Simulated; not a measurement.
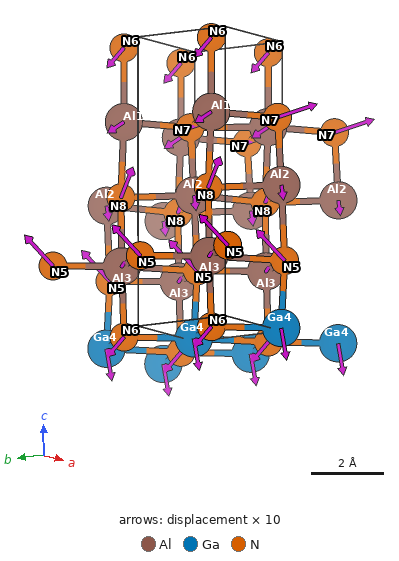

This is a relaxation of solid Al3GaN4 (built on the Ca3CdO4-123 type type). The starting structure is drawn; purple arrows show the displacements (the part carried along by the change of the cell is left out), 10 times their true length.

Style: ball-and-stick. Shown: the cell of the calculation, repeated 2 × 2 × 1 with one cell outlined, from a free direction.

Case: shaken.

Computed with DFT, PBEsol, plane waves, PAW. Set-up: plane-wave cutoff 420 eV; k-point mesh 6 × 6 × 2; occupations fermi dirac; smearing width 0.05 eV; no spin polarisation; cell and atoms relaxed; force threshold 0.01 eV/Å; at most 120 steps.

What did the optimiser do to the structure, and how much energy did it gain?

The largest move relative to the cell is that of N5, 0.13 Å roughly along [−3 1 1]. By element the largest moves are N 0.13 Å, Al 0.10 Å, Ga 0.09 Å. Cell: a 2.885 → 2.893 Å (+0.3 %), b 2.913 → 2.893 Å (−0.7 %), c 8.239 → 8.194 Å (−0.5 %), β 89.7° → 90.0°, γ 90.7° → 90.0°. Volume −0.9 %. Near-neighbour distances that change, for instance: Al1–N7 2.216 → 2.046 Å, Al3–N5 1.892 → 2.046 Å, Ga4–N5 1.942 → 2.093 Å, Al3–N5 (another image) 2.192 → 2.046 Å. Bond angles that change, for instance: Al2–N8–Al3 99.1° → 90.0°, Al1–N8–Al3 171.0° → 180.0°, N5–Al3–N5 98.8° → 90.0°. The space group (tolerance 0.01 Å) goes from P1 (No. 1) to P4/mmm (No. 123). Over 5 accepted moves (7 points after the start) the energy falls by 66.0 meV per atom. The largest force component goes from 1.4 to 0.00022 eV/Å. Pressure: 2.60 GPa at the start and 0.00 GPa at the end. The SCF was repeated twice at an unchanged geometry on a basis and grid sized afresh for the cell, which shifted the energy by 0.3 meV per atom at most.

The PBEsol relaxation behind this (8 atoms in its input) took 14 s of wall time on 4 threads of Arm Neoverse V2, with a peak memory of 0.38 GiB. Command: `dft run input.yaml --threads 4 --pin off --max-ram 4608MiB --backend cpu --events-out ev --progress --plain --runs-dir out`. The host was shared, so the time is rough. The program was a development build.
